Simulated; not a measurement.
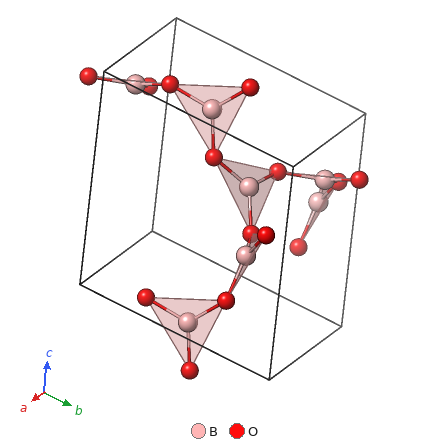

System: B₂O₃, space group I2_13 (No. 199) (cell built by us, not taken from a database). The picture shows the cell.

The given structure:
```
CELL_PARAMETERS angstrom
-3.45499 3.45499 3.45499
3.45499 -3.45499 3.45499
3.45499 3.45499 -3.45499
ATOMIC_POSITIONS crystal
B 0.68616 0.68616 0.68616
B 0.00000 0.81384 0.50000
B 0.50000 0.00000 0.81384
B 0.81384 0.50000 0.00000
O 0.76476 0.75000 0.51476
O 0.51476 0.76476 0.75000
O 0.75000 0.51476 0.76476
O 0.25000 0.98524 0.73524
O 0.98524 0.73524 0.25000
O 0.73524 0.25000 0.98524
```

Computed with an electronic-structure code: proper piezoelectric stress tensor of an insulator from Berry phases at small strains, Voigt columns xx yy zz yz xz xy, Cartesian axes of the cell vectors; plane waves with PAW datasets, Γ-centred k mesh. Level: PBE, no spin polarisation.

```json
{"setting": "wave cutoff", "value": "420 eV"}
{"setting": "k mesh", "value": "6×6×6"}
{"setting": "occupations", "value": "fixed"}
{"setting": "pressure", "value": "0 GPa"}
{"setting": "ions", "value": "relaxed"}
{"setting": "strain amplitude", "value": "0.002"}
```

What does the calculation give for the piezoelectric tensor e in Voigt notation?

The largest components, equal in size at 0.075 C/m², are e14, e25 and e36. Three components exceed 1 % of the largest: e14 = −0.075, e25 = −0.075, e36 = −0.075 C/m².

```
      xx     yy     zz      yz      xz      xy
x  0.000  0.000  0.000  -0.075   0.000   0.000
y  0.000  0.000  0.000   0.000  -0.075   0.000
z  0.000  0.000  0.000   0.000   0.000  -0.075
```

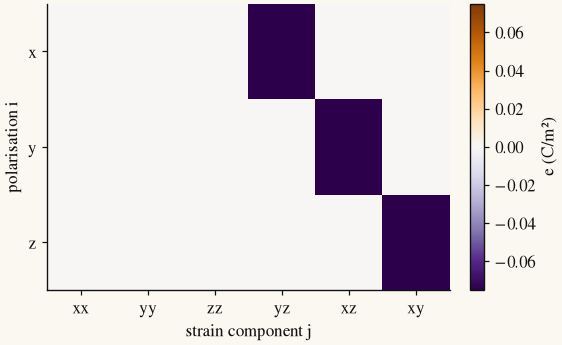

Cost: the PBE elastic-constant run behind this (10 atoms in its input) took 3 min of wall time on 4 threads of Arm Neoverse V2, with a peak memory of 0.73 GiB. Launch command: `dft run input.yaml --threads 4 --pin off --max-ram 8192MiB --backend cpu --events-out ev --progress --plain --runs-dir out`. The host was shared with other jobs. The program was a development build.
